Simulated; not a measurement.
H₄C: several calculations on one system

**1. Relaxation**

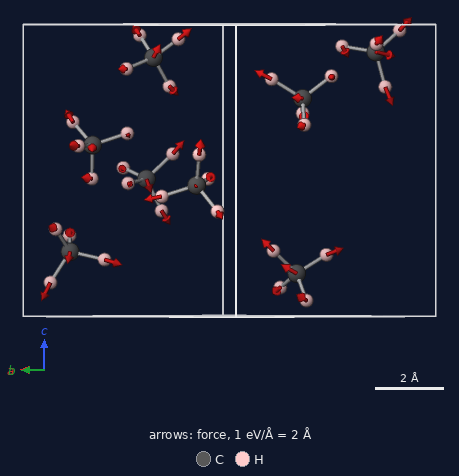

Starting geometry of an amorphous cell of composition H₄C with the computed forces as red arrows. The picture is a ball-and-stick view of the cell of the calculation, seen from a free direction.

The cell holds 8 CH4. The run prepares the start of a later molecular dynamics calculation, from a guessed geometry.

The calculation used DFT LDA, scalar-relativistic, plane waves, PAW. Settings: plane-wave cutoff 420 eV; k-point mesh 1 × 1 × 1; occupations fermi dirac; smearing width 0.02 eV; no spin polarisation; atoms relaxed in a fixed cell; force threshold 0.3 eV/Å; at most 15 steps.

Q: Is this structure relaxed? If not, where do the atoms go?

A: It isn't relaxed: the largest force vector, on a C atom, is 0.37 eV/Å. The final displacements follow the starting forces only in part (cosine between the two patterns 0.55). The largest move is that of an H atom, 0.20 Å along [1 3 2]. Largest moves by element: H 0.20 Å, C 0.15 Å. The cell stays as it was. Near-neighbour distances that change, for instance: C–H 1.090 → 1.096 Å. After 1 geometry step the energy has fallen by 9.0 meV per atom. The largest force component left free by the constraints goes from 0.36 to 0.12 eV/Å.

**2. Dynamics**

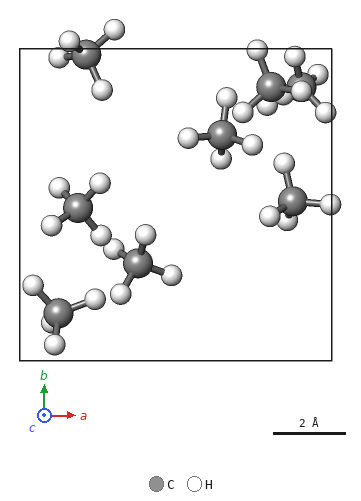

Starting frame of a dynamics run of a periodic cell with 8 CH4 at 0.325 g/cm³. A ball-and-stick model of the simulation cell, seen along the c axis.

Level of theory: DFT LDA, scalar-relativistic, plane waves, PAW.

Input file:
```yaml
crystal:
  lattice:
    - [8.685429, 0.0, 0.0]
    - [0.0, 8.685429, 0.0]
    - [0.0, 0.0, 8.685429]
  atoms:
    - { symbol: C, position: [0.18322698, 0.48609972, 0.74716767] }
    - { symbol: H, position: [0.25339186, 0.56512886, 0.81601671] }
    - { symbol: H, position: [0.09804453, 0.42970165, 0.82063847] }
    - { symbol: H, position: [0.2566709, 0.39775726, 0.69476228] }
    - { symbol: H, position: [0.12301635, 0.55055283, 0.65733039] }
    - { symbol: C, position: [0.20949409, 0.97747293, 0.45273728] }
    - { symbol: H, position: [0.26008199, 0.86399415, 0.47422944] }
    - { symbol: H, position: [0.12219983, 0.967978, 0.36244503] }
    - { symbol: H, position: [0.2996215, 1.0575719, 0.41585789] }
    - { symbol: H, position: [0.15555421, 1.02015912, 0.55846441] }
    - { symbol: C, position: [0.1204626, 0.14867934, 0.90214669] }
    - { symbol: H, position: [0.23777972, 0.1934582, 0.91194642] }
    - { symbol: H, position: [0.09866713, 0.1185486, 0.78136314] }
    - { symbol: H, position: [0.03881062, 0.23781519, 0.93906679] }
    - { symbol: H, position: [0.10824865, 0.04791321, 0.97698013] }
    - { symbol: C, position: [0.89887055, 0.8731478, 0.21306431] }
    - { symbol: H, position: [0.97635566, 0.79176588, 0.27048682] }
    - { symbol: H, position: [0.87792077, 0.97136746, 0.28922785] }
    - { symbol: H, position: [0.78939806, 0.81573777, 0.18789563] }
    - { symbol: H, position: [0.95171156, 0.91352747, 0.10596156] }
    - { symbol: C, position: [0.37528103, 0.30857085, 0.15466738] }
    - { symbol: H, position: [0.39941048, 0.39976757, 0.23866972] }
    - { symbol: H, position: [0.31976487, 0.21015024, 0.21161512] }
    - { symbol: H, position: [0.48265768, 0.26998425, 0.10053343] }
    - { symbol: H, position: [0.29756275, 0.35417384, 0.06620111] }
    - { symbol: C, position: [0.80222013, 0.87371918, 0.58797694] }
    - { symbol: H, position: [0.89897627, 0.8602111, 0.66811684] }
    - { symbol: H, position: [0.71134634, 0.79213202, 0.61916646] }
    - { symbol: H, position: [0.84121073, 0.8492852, 0.47088815] }
    - { symbol: H, position: [0.75777285, 0.9917193, 0.59290627] }
    - { symbol: C, position: [0.87162074, 0.5074348, 0.46346735] }
    - { symbol: H, position: [0.85363143, 0.44621623, 0.35492431] }
    - { symbol: H, position: [0.79776925, 0.45919156, 0.5537035] }
    - { symbol: H, position: [0.84377634, 0.62890805, 0.4485213] }
    - { symbol: H, position: [0.99212825, 0.49698288, 0.49821861] }
    - { symbol: C, position: [0.64458283, 0.71999645, 0.89487692] }
    - { symbol: H, position: [0.65962806, 0.83878921, 0.85568728] }
    - { symbol: H, position: [0.74181885, 0.68806951, 0.96850096] }
    - { symbol: H, position: [0.64146751, 0.64336746, 0.79478165] }
    - { symbol: H, position: [0.53666426, 0.70981573, 0.95908249] }
basis:
  ecutwfc: 420.0
kpoints:
  mp_grid: { grid: [1, 1, 1] }
hamiltonian:
  xc: lda
scf:
  occupations: { method: fermi_dirac, width: 0.02 }
  lower_state_search: "off"
md:
  timestep: 0.75
  n_steps: 300
  ensemble: nvt_langevin
  temperature: 350.0
  initial_velocities: maxwell_boltzmann
  seed: 849989
  friction: 0.02
```

Command:
```bash
dft run input.yaml --threads 1 --pin off --max-ram 3072MiB --backend cpu --events-out ev --progress --plain --runs-dir out
```

**Predict how the run goes.**

Over the second half the temperature averages 319 K (spread ±34 K). The potential energy in the second half lies on average 24.9 meV per atom above the first frame. In the second half of the run the atoms are, in the root-mean-square, this far from where they began (common drift taken out): H 1.18 Å, C 0.75 Å. The heavy atoms stay within a fraction of a molecule's size of their starting places; so short a run doesn't tell a liquid from a solid.

Along the run (each row but the first and the last is the mean over the interval that it begins):

```csv
time (fs),potential energy (meV/atom),T (K)
0.0,0.0,341
27.8,23.4,291
55.5,25.6,372
83.2,23.0,379
111.0,25.3,324
138.8,24.1,317
166.5,25.4,327
194.2,24.8,309
222.0,25.0,322
```

The paths of the atoms:

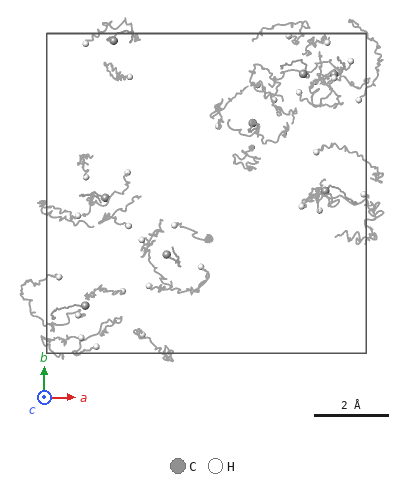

The run took 7.3 min on 1 thread of Arm Neoverse V2 (shared host), peak memory 0.44 GiB.

**3. Dynamics**

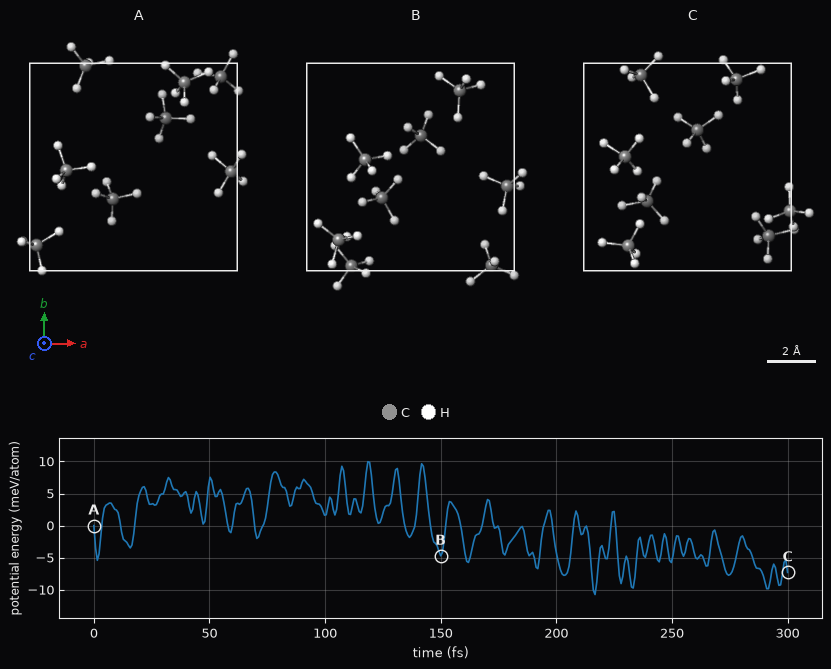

A Born-Oppenheimer molecular dynamics run of a periodic cell with 8 CH4 at 0.325 g/cm³, 300 fs long. It starts from the last geometry of an earlier run, with fresh velocities. Frames (A at 0 fs, B at 150 fs, C at 300 fs) and the history of the run. Style: ball-and-stick. Shown: the simulation cell, along the c axis. Atoms that leave the cell re-enter on the other side.

The calculation used DFT LDA, scalar-relativistic, plane waves, PAW. Settings: plane-wave cutoff 420 eV; k-point mesh 1 × 1 × 1; Fermi-Dirac smearing 0.02 eV; Langevin thermostat (NVT); set temperature 350 K; time step 0.75 fs; friction 0.01 per fs.

Describe the run.

Answer. In the second half of the run the atoms are, in the root-mean-square, this far from where they began (common drift taken out): H 1.86 Å, C 1.20 Å. The molecules turn and drift from their places. The mean temperature in the second half is 368 K (standard deviation 35 K). The potential energy in the second half lies on average 3.5 meV per atom below the first frame.
